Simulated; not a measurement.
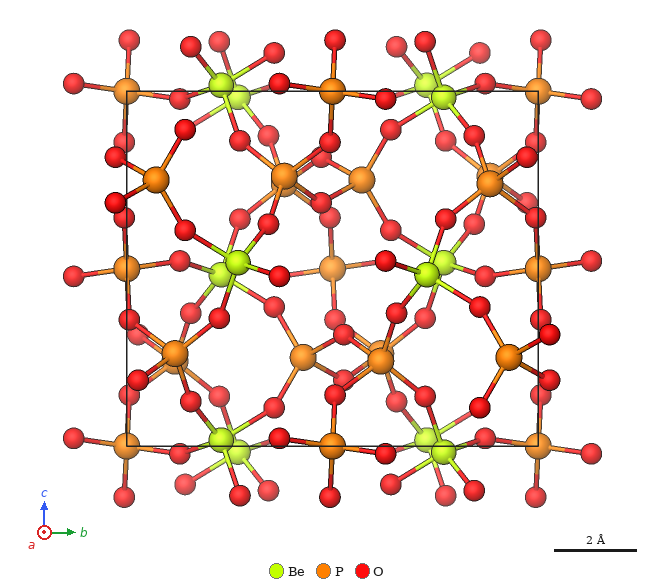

An orthographic ball-and-stick view of the structure, along the a axis. One conventional unit cell is framed, with atoms on its boundary repeated. A few atoms beyond the faces are included.

Edges and angles: a = 9.968 Å, b = 10.080 Å, c = 8.692 Å, α = 90.00°, β = 90.00°, γ = 90.00°.

The composition is BeP$_{2}$O$_{6}$.

Which of the Bravais lattices applies?

Base-centred orthorhombic.

How is Be coordinated?

Each Be has four O in a tetrahedral arrangement at about 1.6 Å.

Describe the environment of the P atoms.

Each P has four O in a distorted tetrahedral arrangement at about 1.5 to 1.6 Å.

Is the bonded network molecular, chain-like, layered or three-dimensional?

The bonds build a three-dimensional framework.

The starting point was a structure as deposited in the Crystallography Open Database. Earlier steps of the study may have refined or changed the cell and positions. The program was used for an electronic-structure calculation on it.

Timing: the run behind this (36 atoms in its input) took 8.6 min on one thread (processor not recorded). The command was `dft run input.yaml --threads 1 --pin off --max-ram 3072MiB --backend cpu --events-out ev --progress --plain --runs-dir out`. The program was a development build.
